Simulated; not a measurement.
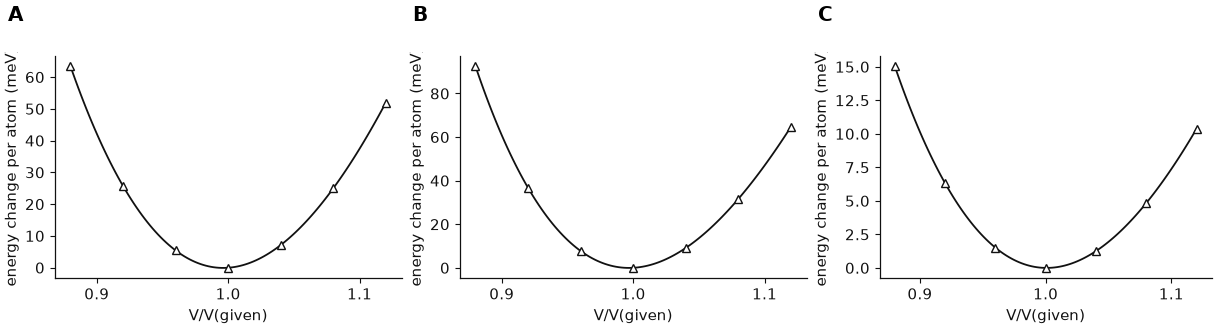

Each panel shows the energy change per atom against V/V(given) for one of these solids: Li, Fm-3m (No. 225), 20.1 Å³/atom; Ni, Fd-3m (No. 227), 15.7 Å³/atom; Y, Im-3m (No. 229), 31.5 Å³/atom.

Calculation: plane-wave DFT, scalar-relativistic PAW made under PBE with cores redone for the functional, no dispersion; the given relaxed cell is scaled uniformly, energy at zero smearing counts from the unscaled cell, pressure at the given Fermi-Dirac smearing is positive in compression. Level: PBEsol, no spin polarisation.

> Which panel belongs to which solid?

A is Y (energy change per atom from 0.00 meV to 63.41 meV, V0 31.35 Å³/atom, B0 40.5 GPa); B is Ni (energy change per atom from 0.00 meV to 92.50 meV, V0 15.6 Å³/atom, B0 109 GPa); C is Li (energy change per atom from 0.00 meV to 15.04 meV, V0 20.16 Å³/atom, B0 13.7 GPa).

For Ni, limits of the calculation: held non-magnetic: a magnetic state may lie lower.

Time and hardware: 21 timed runs behind this (PBEsol equation of state) took 0.33 to 1.9 s of wall time each (median 1 s), on 2 threads of Arm Neoverse V1 (where recorded). Some hosts were shared with other jobs. The program was a development build.
